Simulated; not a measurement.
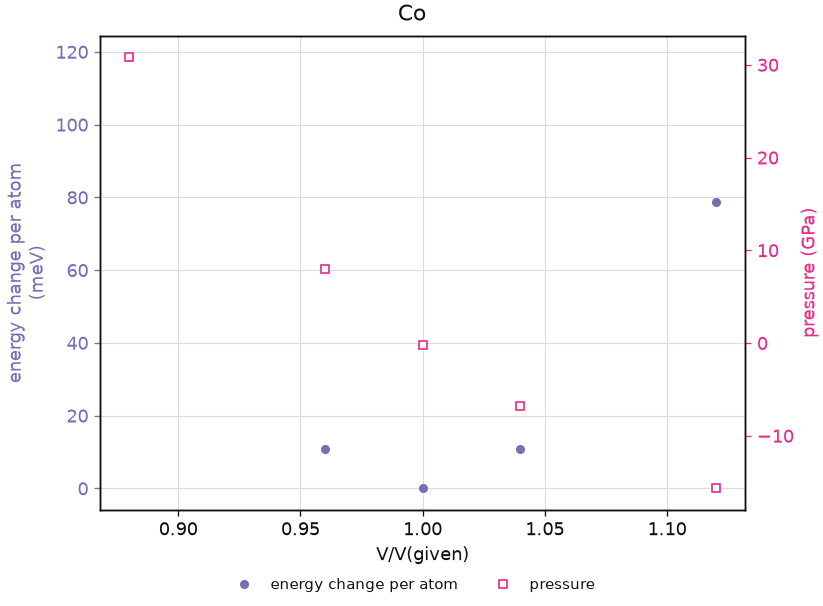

Plotted: energy change per atom and pressure against V/V(given) for Co, space group Im-3m (No. 229).

Cell as given: a = 2.471 Å, b = 2.471 Å, c = 2.471 Å, α = 109.47°, β = 109.47°, γ = 109.47°; 1 atom.

How it was computed, with an electronic-structure code: plane-wave DFT, scalar-relativistic PAW made under PBE with cores redone for the functional, no dispersion; the given relaxed cell is scaled uniformly, energy at zero smearing counts from the unscaled cell, pressure at the given Fermi-Dirac smearing is positive in compression. Level: BLYP, spin-polarised. The state reached is ferromagnetic.

```
       setting     value
   wave cutoff    420 eV
smearing width   0.05 eV
        k mesh  17×17×17
```

V(given) is 11.62 Å³/atom.

The points at V/V(given) 0.92 and 1.08 are left out of the plot. What values does the calculation give there?

```tsv
V/V(given)	energy change per atom (meV)	pressure (GPa)
0.92	48	18.19
1.08	38	-11.79
```

Caveats: search for a lower magnetic state is off.

Cost: 7 timed runs behind this (BLYP equation of state) took 2.7 to 4.7 s of wall time each (median 2.9 s), on 2 threads (processor not recorded). The program was a development build.
